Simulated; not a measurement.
# AgI: band-structure calculation

The run: band-structure calculation of AgI (F-43m, 2 atoms in the cell). Method and program: DFT, r2SCAN, plane waves, PAW, no spin polarisation.

The structure was built on a prototype by a generator. The geometry comes from this level: r2SCAN (a point of a series of strains). It belongs to a series of runs on one base structure; here: hydrostatic strain -0.5%. Figures and captions count atoms from 1; the log counts them from 0 in places.

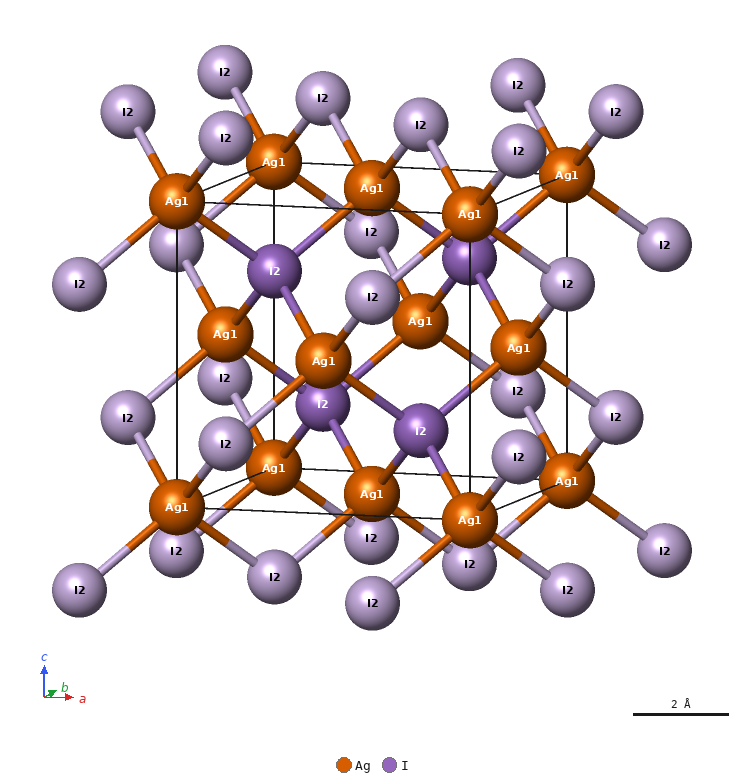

Figure 1. The structure (ball-and-stick view of the cell 4 times as large as that of the calculation, set on its symmetry axes, seen slightly off an axis; neighbours outside the cell are drawn fainter; atoms are numbered from 1 in the order of the input). Near neighbours in the crystal (not all of them lie inside the picture): Ag has 4 I at 2.83 Å; I has 4 Ag at 2.83 Å.

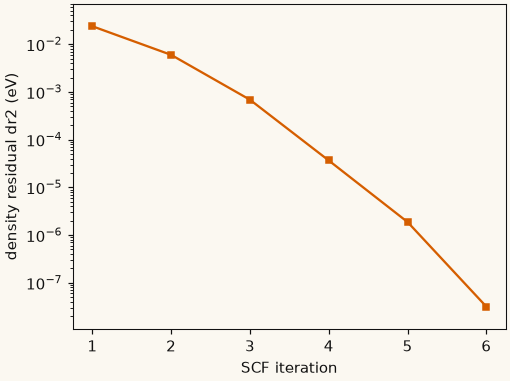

Figure 2. Convergence of the self-consistent field: density residual dr2 against the SCF iteration. The residual falls at every step.

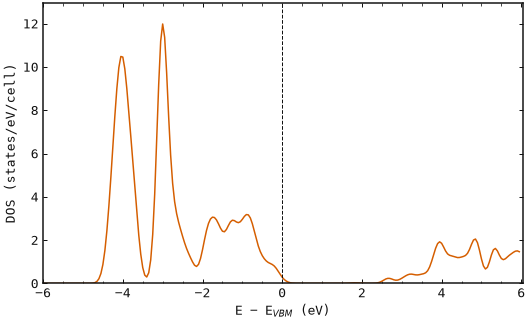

Figure 3. Density of states (the curve is built from the levels of the k mesh with Gaussians 0.3 eV wide, which also blur the band edges), with energies from the valence-band top. There is a gap of 1.82 eV on the k-point mesh. Small ripples come from the finite k-point mesh.

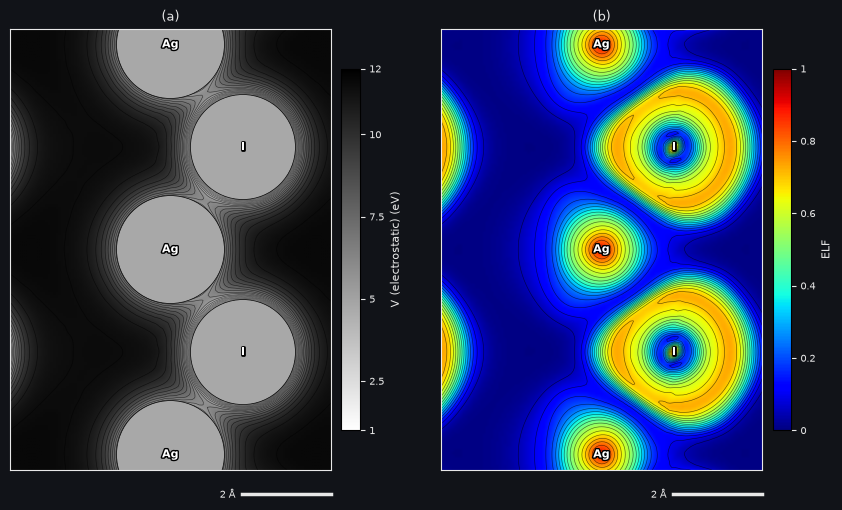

Figure 4. (a) electrostatic potential energy of an electron; (b) ELF on the (110) plane of the conventional cell. Grey discs, where drawn, cover atomic cores. Atoms in the plane: Ag and I. Ag–I (2.83 Å): the ELF peaks at about 0.70 in the valence shell of I, 1.1 Å from its nucleus, and drops to about 0.15 between the two atoms. The strong features right at Ag lie inside the PAW spheres (semicore, d or f shells) and say nothing about bonding. Outside the cores the potential energy rises away from the atoms and is highest about 2.8 Å from the nearest atoms; outside the discs it spans about 10 eV, and its zero is arbitrary. The fields are those of the smooth PAW valence density.

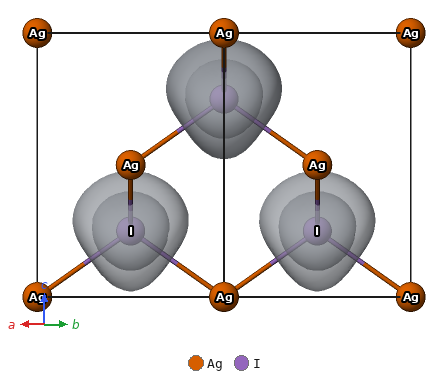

Figure 5. Isosurface of the electron localisation function at 0.65 (grey), seen along [110]. Core shells and regions of very low density are left out. Sticks mark near contacts. The outline is the cell set on symmetry axes. Profiles from the grid: Ag–I (2.83 Å): the ELF peaks at about 0.70 in the valence shell of I, 1.1 Å from its nucleus, and drops to about 0.15 between the two atoms.

The input and output of the run follow.

**Input file**
```yaml
crystal:
  lattice:
    - [0.0, 3.2721320249, 3.2721320249]
    - [3.2721320249, 0.0, 3.2721320249]
    - [3.2721320249, 3.2721320249, 0.0]
  atoms:
    - { symbol: Ag, position: [0.0, 0.0, 0.0] }
    - { symbol: I, position: [0.25, 0.25, 0.25] }
kpoints:
  mp_grid: { grid: [6, 6, 6] }
  band_path:
    path:
      - [0.0, 0.0, 0.0]
      - [-0.5, -0.5, 0.0]
      - [-0.375, -0.375, 0.25]
      - [-0.375, 0.0, 0.375]
      - [0.0, 0.0, 0.5]
      - [-0.5, -0.25, 0.25]
    npoints: 1
hamiltonian:
  xc: r2scan
scf:
  occupations: { method: fixed }
  n_extra_bands: 4
output:
  forces: true
  stress: true
  eigenvalues: true
  write_density: true
  write_potential: true
  elf: true
  volumetric_format: npy
```

Launch command:
```bash
dft run input.yaml --threads 2 --pin off --max-ram 2211MiB --backend cpu --events-out ev --progress --plain --runs-dir out
```

**Log**
```
scf.n_extra_bands = 4 over 18 filled bands (N_el = 36.0): the run solves 22 bands
Engine: dft, aarch64-unknown-linux-gnu
Pseudopotentials: kind: paw
Pseudopotential: Ag, paw, valence charge 19, recommended cutoff 500 eV (meta_gga), Ag.paw
Pseudopotential: I, paw, valence charge 17, recommended cutoff 500 eV (meta_gga), I.paw
Functional definition: r2SCAN
  parameter k0 = 0.174
  parameter k1 = 0.065
  parameter a1 = 4.9479
  exchange = r2scan_x(k0 = k0, k1 = k1, a1 = a1)
  correlation = r2scan_c
Crystal: 2 atoms, lattice volume = 70.068 Å³
Basis set: ecut = 500 eV, 1807 PW (Γ), exchange–correlation on 144×144×144 points (64 copies of the dense FFT grid, shifted against one another)
Bands: 22, of which v1, the nominal top of the filled ones, is band 18 counted from 1 (17 counted from 0)
Symmetry: 24 space group operations
Space group: F-43m (ITA 216), of the structure as read, at distance tolerance 4.1e-5 Å
k-points: 16 of 216 (time reversal used)
Non-local potential: Ag, projectors of the file, l = 0: 3, l = 1: 2, l = 2: 2, l = 3: 1
Non-local potential: I, projectors of the file, l = 0: 2, l = 1: 2, l = 2: 2, l = 3: 2
PAW form: soft (Blöchl's): semilocal exchange-correlation on the pseudo side does not see the compensation charge
PAW frozen core: Ag, regenerated for the run's functional (the file was generated under x = pbe(κ = 0.804, μ = 0.2195149727645171), c = pbe(β = 0.06672455060314922))
PAW frozen core: I, regenerated for the run's functional (the file was generated under x = pbe(κ = 0.804, μ = 0.2195149727645171), c = pbe(β = 0.06672455060314922))
PAW one-centre angular grid: Ag, 590 points (default); XC on 160 Gauss nodes
PAW one-centre angular grid: I, 590 points (default); XC on 160 Gauss nodes
Initial density: superposition of atomic densities (neutral atoms: chi_scale 0, normalization atom), corrected by the library's trained network
Initial wavefunctions: pseudopotential atomic-orbital guess
Functional: x = r2scan, c = r2scan; τ floored in thin density (d = 2e-4 eV/Å³)
SCF iter   1: F=—  HF=-15132.582961 eV  |F-HF|=—  |Δ(HF+E_count)|=         —  Δρ=6.06e-3  dr2=2.38e-2  dr2_τ=3.36e-3  ethr=1.77e-3  ⟨swp⟩=5.1  Hψ=1423  notcnv=0  defer=27
preconditioner: auto → none  [insulator: Δε(μ)=1.834 eV  Ē_g=10.150 eV  n_scr=14 (ndim 8)  ℏωp=18.8 eV  f_vac=0.227  ε∞_Penn≈4.4]
SCF iter   2: F=—  HF=-15132.582691 eV  |F-HF|=—  |Δ(HF+E_count)|=   2.70e-4  Δρ=3.69e-3  dr2=5.98e-3  dr2_τ=1.04e-3  ethr=6.61e-5  ⟨swp⟩=4.0  Hψ=832  notcnv=0  defer=29
SCF iter   3: F=—  HF=-15132.581522 eV  |F-HF|=—  |Δ(HF+E_count)|=   1.17e-3  Δρ=1.57e-3  dr2=6.86e-4  dr2_τ=8.73e-5  ethr=1.66e-5  ⟨swp⟩=3.0  Hψ=537  notcnv=0  defer=29
SCF iter   4: F=—  HF=-15132.581883 eV  |F-HF|=—  |Δ(HF+E_count)|=   3.61e-4  Δρ=2.40e-4  dr2=3.66e-5  dr2_τ=4.23e-6  ethr=1.91e-6  ⟨swp⟩=2.0  Hψ=531  notcnv=0  defer=29
SCF iter   5: F=—  HF=-15132.581877 eV  |F-HF|=—  |Δ(HF+E_count)|=   5.61e-6  Δρ=6.05e-5  dr2=1.88e-6  dr2_τ=1.07e-7  ethr=1.02e-7  ⟨swp⟩=2.8  Hψ=592  notcnv=0  defer=29
SCF iter   6: F=-15132.581878 eV  HF=-15132.581878 eV  |F-HF|=1.20e-8  |Δ(HF+E_count)|=   3.76e-7  Δρ=8.04e-6  dr2=3.17e-8  dr2_τ=6.89e-9  ethr=2.78e-10  ⟨swp⟩=12.1  Hψ=3090  notcnv=0
SCF 1 converged in 6 iterations: F = -15132.581878 eV  dr2 = 3.17e-8
  greatest PAW one-centre occupation: 1.002 electrons in one spin orbital (limit 2), on the Ag atom at site 0 (counted from 0), in its partial waves of l = 1
NSCF: frozen V_eff on 6 k-points
SCF converged after 6 iterations
Free energy (F): -15132.581878 eV
Harris-Foulkes:  -15132.581878 eV  (|F-HF|=1.20e-8)
Internal energy: -15132.581878 eV  (E = F + TS)
E sigma→0 (E₀):  -15132.581878 eV
Fermi energy:    6.188192 eV
--- Per-component energies (eV) ---
  E_band       = -823.348248
  E_kinetic    = 716.926027
  E_local      = -5563.832491  (includes V_loc(G=0)·N_el)
  E_nonlocal   = -6.039768
  E_hartree    = 2631.204088
  E_xc         = -297.425075
  E_vxc        = -400.007441  (∫ρ·V_xc dr)
  E_paw        = -8764.341087  (= ΣΔE_a)
  E_vpaw       = -859.855486  (= ΣTr[D̂ρ^β])
  E_aug_tail   = 0.000027  (compensation charges beyond the density's cutoff)
  E_vtau       = 27.040386  (kinetic-family band-sum trace: ∫τ·v_τ [+ j·A + Jᵃ·Aᵃ] dr)
  E_ewald      = -3848.637342
  E_core_change = -0.436258  (= ΣΔE_core)
  E_smearing   = -0.000000  (= −TS)
  E_closure    = 0.000000  (closes the sum)
  Σ components = -15132.581878   (vs F -15132.581878, Δ=0.00e0)
--- Forces (eV/Å), atoms counted from 1 ---
  atom   1  Ag     0.00000000     0.00000000    -0.00000000
  atom   2  I     -0.00000000     0.00000000    -0.00000000
  max |Σ_I F_I| component: 1.39e-17 eV/Å
--- Stress (GPa, compression-positive) ---
        0.452008       0.000000      -0.000000
        0.000000       0.452008       0.000000
       -0.000000       0.000000       0.452008
  P = ⅓ Tr σ = 0.4520 GPa (4.520 kbar)
--- Band table (eV; the first three rows and the last of 16) ---
  k-point 0: bands = ["-86.6972", "-49.3608", "-49.3608", "-49.3608", "-39.4370", "-39.4370", "-39.4370", "-39.4321", "-39.4321", "-6.8616", "1.9930", "1.9930", "1.9930", "3.1666", "3.1666", "6.1882", "6.1882", "6.1882", "8.0101", "12.5220", "12.5220", "12.5220"]
  k-point 1: bands = ["-86.6972", "-49.3608", "-49.3608", "-49.3608", "-39.4371", "-39.4370", "-39.4370", "-39.4321", "-39.4321", "-6.7931", "1.9699", "2.0396", "2.0396", "3.1623", "3.1623", "5.2292", "6.0090", "6.0090", "8.8543", "12.1759", "12.7959", "12.7959"]
  k-point 2: bands = ["-86.6972", "-49.3609", "-49.3608", "-49.3608", "-39.4372", "-39.4370", "-39.4370", "-39.4320", "-39.4320", "-6.6504", "2.0100", "2.1289", "2.1289", "3.1747", "3.1747", "3.9398", "5.6626", "5.6626", "9.4200", "12.8472", "12.9929", "12.9929"]
  k-point 15: bands = ["-86.6972", "-49.3609", "-49.3609", "-49.3608", "-39.4373", "-39.4371", "-39.4370", "-39.4320", "-39.4320", "-6.4812", "1.9539", "2.4146", "2.5021", "3.1604", "3.4097", "3.4422", "4.2040", "4.5621", "11.0899", "11.0955", "14.0233", "14.0635"]
```

**File bands.tsv**
```
# k_distance	band_0	band_1	band_2	band_3	band_4	band_5	band_6	band_7	band_8	band_9	band_10	band_11	band_12	band_13	band_14	band_15	band_16	band_17	band_18	band_19	band_20	band_21
# fermi_ev = 6.188192
# lock_threshold_ev = 1e-6
# [0, 0, 0] at k_distance = 0.000000
# [-0.5, -0.5, 0] at k_distance = 0.960106
# [-0.375, -0.375, 0.25] at k_distance = 1.299554
# [-0.375, 0, 0.375] at k_distance = 1.887497
# [0, 0, 0.5] at k_distance = 2.475439
# [-0.5, -0.25, 0.25] at k_distance = 3.154336
# levels_relative_to = fermi_ev
# free_energy_ev = -15132.581878
# largest_residual_norms_ev = 5.856e-4 4.364e-4 3.867e-4 4.456e-4 3.843e-4 3.518e-4 4.125e-4 4.897e-4 6.607e-4 3.686e-4 7.450e-4 7.885e-4 9.297e-4 9.001e-4 9.254e-4 7.300e-4 7.384e-4 1.294e-3 8.413e-4 1.473e-3 1.207e-3 1.457e-3
0.000000	-92.885417	-55.548989	-55.548989	-55.548989	-45.625239	-45.625239	-45.625239	-45.620257	-45.620257	-13.049788	-4.195219	-4.195219	-4.195219	-3.021571	-3.021571	0.000000	0.000000	0.000000	1.821880	6.333767	6.333767	6.333767
0.960106	-92.885405	-55.549136	-55.549030	-55.549030	-45.625604	-45.625174	-45.625174	-45.620265	-45.620134	-12.669854	-4.431929	-3.682247	-3.682247	-2.937472	-2.901903	-2.520734	-1.743127	-1.743127	3.971727	4.252104	8.925898	10.280011
1.299554	-92.885406	-55.549106	-55.549065	-55.549021	-45.625508	-45.625255	-45.625186	-45.620240	-45.620163	-12.677593	-4.232154	-3.794509	-3.646653	-2.989247	-2.977164	-2.754132	-1.948358	-1.384127	4.351043	5.374446	8.066244	8.597525
1.887497	-92.885406	-55.549106	-55.549065	-55.549021	-45.625508	-45.625255	-45.625186	-45.620240	-45.620163	-12.677593	-4.232154	-3.794509	-3.646653	-2.989247	-2.977164	-2.754132	-1.948358	-1.384127	4.351043	5.374446	8.066244	8.597525
2.475439	-92.885405	-55.549124	-55.549004	-55.549004	-45.625469	-45.625206	-45.625206	-45.620213	-45.620213	-12.764029	-4.054463	-4.018301	-4.018301	-2.992355	-2.992355	-2.881699	-0.698721	-0.698721	3.247785	6.740463	6.740463	7.498983
3.154336	-92.885404	-55.549081	-55.549080	-55.549031	-45.625465	-45.625313	-45.625171	-45.620228	-45.620169	-12.669239	-4.116887	-3.854935	-3.687313	-3.083591	-2.782677	-2.720723	-2.078515	-1.599303	5.208452	5.510522	6.971444	7.470221
```

**File rho_z.tsv**
```
# z_ang	rho[e/angstrom^3]
# format = dft-planar-average/11
# lattice	0.000000000	3.272132025	3.272132025
# lattice	3.272132025	0.000000000	3.272132025
# lattice	3.272132025	3.272132025	0.000000000
# sites	2
# site	47	0.000000000	0.000000000	0.000000000
# site	53	1.636066012	1.636066012	1.636066012
0.000000	1.133632e0
0.128541	1.124276e0
0.257083	1.052228e0
0.385624	9.534829e-1
0.514166	8.759049e-1
0.642707	8.494985e-1
0.771249	8.720706e-1
0.899790	9.184714e-1
1.028332	9.555680e-1
1.156873	9.538849e-1
1.285415	8.961371e-1
1.413956	7.824286e-1
1.542498	6.302858e-1
1.671039	4.691055e-1
1.799581	3.310310e-1
1.928122	2.364481e-1
2.056664	1.816944e-1
2.185205	1.476303e-1
2.313747	1.206079e-1
2.442288	9.809856e-2
2.570830	8.047208e-2
2.699371	6.720312e-2
2.827913	5.802002e-2
2.956454	5.282614e-2
3.084996	5.165920e-2
3.213537	5.544993e-2
3.342079	6.578227e-2
3.470620	8.555844e-2
3.599162	1.217342e-1
3.727703	1.851182e-1
3.856245	2.851202e-1
3.984786	4.238769e-1
4.113328	5.931874e-1
4.241869	7.747773e-1
4.370411	9.429663e-1
4.498952	1.069966e0
```

**Summary**

- outcome: converged
- space group (tolerance 0.01 Å): F-43m (216)
- electrons treated: 36
- free energy: −15132.5819 eV
- Fermi energy: 6.188 eV
- gap on the k-point mesh: 1.82 eV
- pressure: 0.45 GPa
- largest force (length of the vector): under 0.001 eV/Å
- hardware: 2 threads of Arm Neoverse N1, 54 GiB of memory available, shared host
- wall time: 8.9 s (CPU time 17 s)
- peak memory: 0.58 GiB

**Notes**

Spin-orbit coupling is left out, which matters for I.
